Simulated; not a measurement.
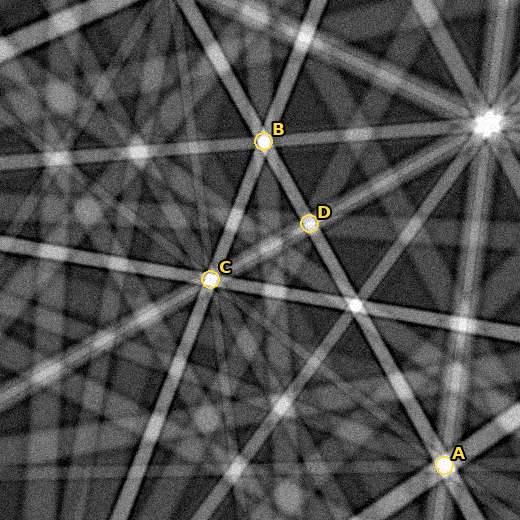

Simulated Kikuchi (electron backscatter) pattern at 30 kV: kinematic bands of width 2θ(Bragg) in gnomonic projection, seen from the camera side; the frame spans ±37° from its centre. Crystal: Al, space group P-62m (No. 189), a = 4.826 Å, c = 4.651 Å (hexagonal axes). Structure: the end point of a relaxation with the program, DFT PBE, scalar-relativistic, plane waves, PAW; the starting structure was generated, so it need not be a known form of this composition.

```
Al
1.0
     4.82598    0.00000    0.00000
    -2.41299    4.17942    0.00000
     0.00000    0.00000    4.65120
Al
5
Direct
  0.00000 0.66881 0.50000
  0.33119 0.33119 0.50000
  0.66881 0.00000 0.50000
  0.66667 0.33333 0.00000
  0.33333 0.66667 0.00000
```

Pole A is [111] and pole B is [1-13].

Index the poles C and D.

Answer. C is [101], 42.2° from A and 23.7° from B. D is [102], 38.6° from A and 14.9° from B.

Which band joins A and B, and how wide is it?

Answer. It comes from the planes common to both zones. The strongest order is 2 -1 -1 with d = 2.142 Å, so the band is 2θ = 1.9° wide (λ = 0.0698 Å).

Cost: the PBE cell relaxation behind this (5 atoms in its input) took 69 s on one thread (processor not recorded). The program was a development build.
